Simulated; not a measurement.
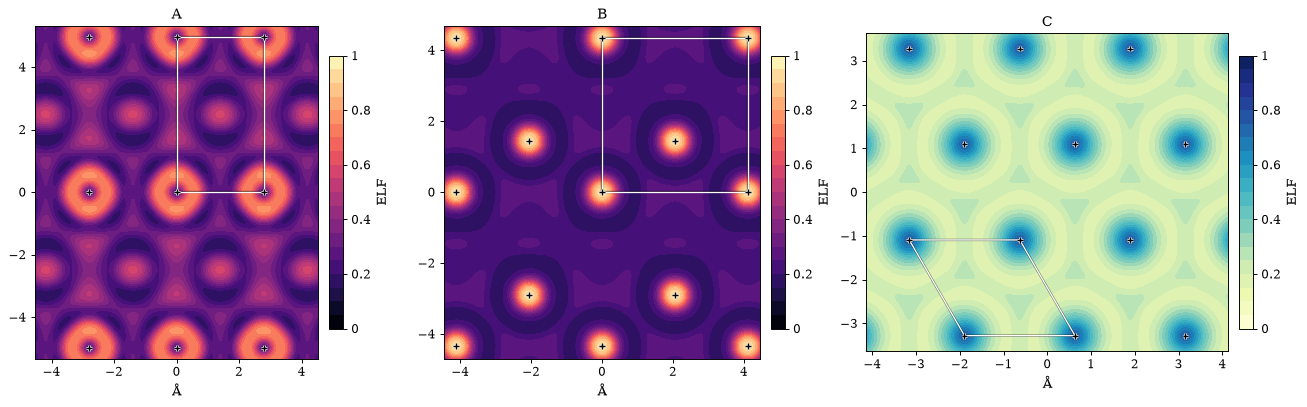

The electron localisation function of 3 systems, each on a plane through atoms (crosses mark nuclei in the plane).

These are results of an electronic-structure code, DFT, BLYP, plane waves (420 eV) with PAW, scalar-relativistic, not measurements.

System 1: Cu, the (110) plane of the conventional cell. Space group P6₃/mmc; set up as Cu, hcp; a generated structure, not necessarily the stable one; changed on purpose from its base cell (volume × 0.88); computed pressure about 20 GPa in this cell; computed without spin polarisation.

```
CELL_PARAMETERS angstrom
2.50821 0.00000 0.00000
-1.25410 2.17217 0.00000
0.00000 0.00000 4.11136
ATOMIC_POSITIONS crystal
Cu 0.33333 0.66667 0.25000
Cu 0.66667 0.33333 0.75000
```

System 2: Mo, the (100) plane of the conventional cell. Space group P6₃/mmc; set up as Mo, hcp; a generated structure, not necessarily the stable one; computed without spin polarisation.

System 3: Ni, the (001) plane of the conventional cell. Space group P6₃/mmc; set up as Ni, dhcp; a generated structure, not necessarily the stable one; a base cell at its own volume; computed without spin polarisation.

**Which map belongs to which system?**

Panel A is system 2, Mo: the plane holds Mo. Mo–Mo (2.79 Å): the ELF is about 0.30 at the midpoint (no localised pair shows between them). Panel B is system 1, Cu: the plane holds Cu. Cu–Cu (2.51 Å): the ELF is about 0.20 at the midpoint (no shared electron pair shows on this line). Panel C is system 3, Ni: the plane holds Ni. Ni–Ni (2.53 Å): the ELF is about 0.25 at the midpoint: no localised pair shows between them.

Timing: 3 timed runs behind this (inputs of 2 to 4 atoms) took 1.7 to 6.2 s of wall time each, on 2 threads of AMD EPYC 7R43 (Zen 3) or Intel Xeon Platinum 8559C (Emerald Rapids). Launch command of the longest: `dft run input.yaml --threads 2 --pin off --max-ram 5120MiB --backend cpu --events-out ev --progress --plain --runs-dir out`. The hosts were shared, and the program was a development build.
